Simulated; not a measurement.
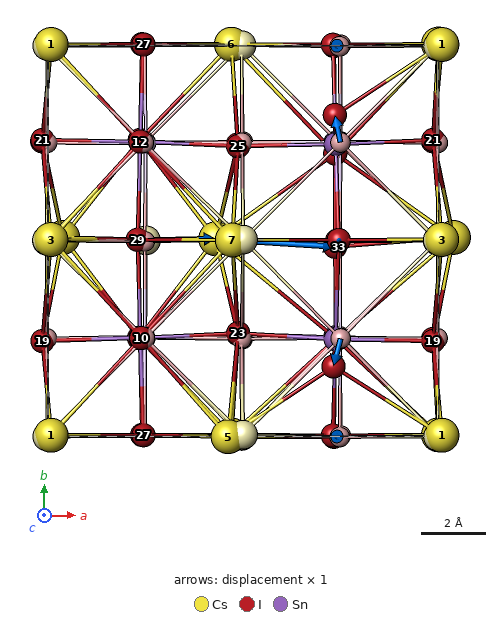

A relaxation of a defect cell of composition Cs8I25Sn8 (cell charge +1). The starting structure is drawn faded, the final one solid; blue arrows show the displacements, at their true length.

Style: ball-and-stick. Shown: the cell of the calculation (origin shifted), along the c axis.

Method: DFT, PBEsol, PAW, plane waves. Settings: plane-wave cutoff 420 eV; k-point mesh 1 × 1 × 1; mesh shifted by (0.25, 0.25, 0.25); no spin polarisation; atoms relaxed in a fixed cell; force threshold 0.03 eV/Å; at most 80 steps.

**What did the optimiser do to the structure, and how much energy did it gain?**

An I atom moves most: 2.90 Å along +a. Largest moves by element: I 2.90 Å, Cs 2.20 Å, Sn 0.29 Å. The lattice vectors keep their values. Near-neighbour distances that change, for instance: Cs–I 6.123 → 3.743 Å, Cs–I 6.826 → 4.626 Å, Cs–I 6.814 → 4.933 Å, Cs–Cs 3.122 → 4.823 Å. New near contacts form: Cs–I (5.30 → 4.31 Å), Cs–I (5.31 → 4.34 Å), Cs–I (5.32 → 4.33 Å), Cs–I (5.32 → 4.35 Å). Bond angles that change, for instance: I–Cs–I 178.2° → 103.7°, I–Cs–I 178.9° → 104.7°, Cs–I–Cs 135.0° → 176.5°. After 22 geometry steps the energy has fallen by 4.535 eV per cell of the calculation. Largest force component: 1.9 eV/Å at the start, 0.011 eV/Å at the end. The run took 46 s on 1 × NVIDIA GB300 Max-Q with 8 threads of Arm Neoverse-V2, peak memory 2.2 GiB.

Limits of the set-up: the cell is charged, on a uniform background, and energies carry no finite-size correction.
